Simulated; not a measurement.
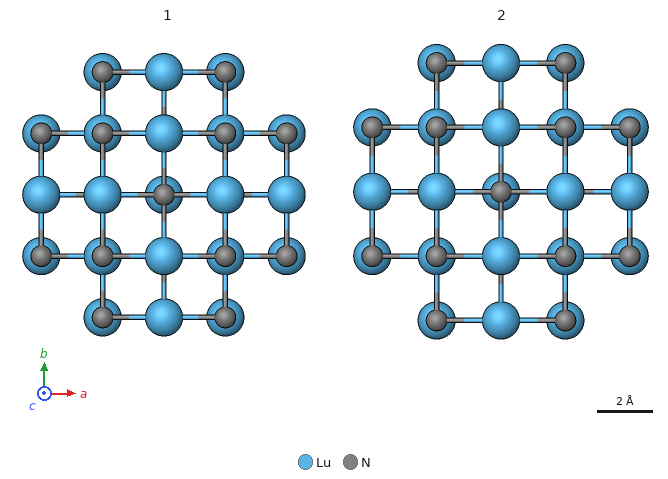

Two geometries of solid LuN (a generated structure, set up in Fm-3m), drawn at one scale. One is the start of a relaxation, the other its converged end. A ball-and-stick model of the conventional cell (4 times the calculation's cell), seen along the c axis. Lengths and directions refer to the drawn axes.

Level of theory: DFT, PBE, PAW with the program's default frozen-core files, scalar-relativistic. Set-up: plane-wave cutoff 420 eV; k-point mesh 12 × 12 × 12; occupations fermi dirac; smearing width 0.05 eV; no spin polarisation; cell and atoms relaxed; force threshold 0.005 eV/Å; at most 80 steps.

Which one is relaxed?

Answer. Structure 2 is the relaxed one. Case: cell and atoms relaxed from a first guess. Over 4 accepted moves (6 points after the start) the energy falls by 165 meV per atom. All forces vanish by symmetry, so only the cell relaxes. Pressure: 32.85 GPa at the start and 0.03 GPa at the end. At 2 points the geometry stayed and the basis and grid were re-selected for the new cell (energy shift of 9.1 meV per atom at most each time). No atom moves by more than 0.005 Å relative to the cell. Cell: a = b = c 4.538 → 4.762 Å (+4.9 %). Volume +15.5 %. Some distances before and after: Lu–Lu 3.209 → 3.367 Å, Lu–N 2.269 → 2.381 Å. The space group stays Fm-3m (No. 225). The run took 12 s on 1 thread of Intel(R) Xeon(R) Platinum 8488C (Sapphire Rapids) (shared host), peak memory 0.4 GiB.
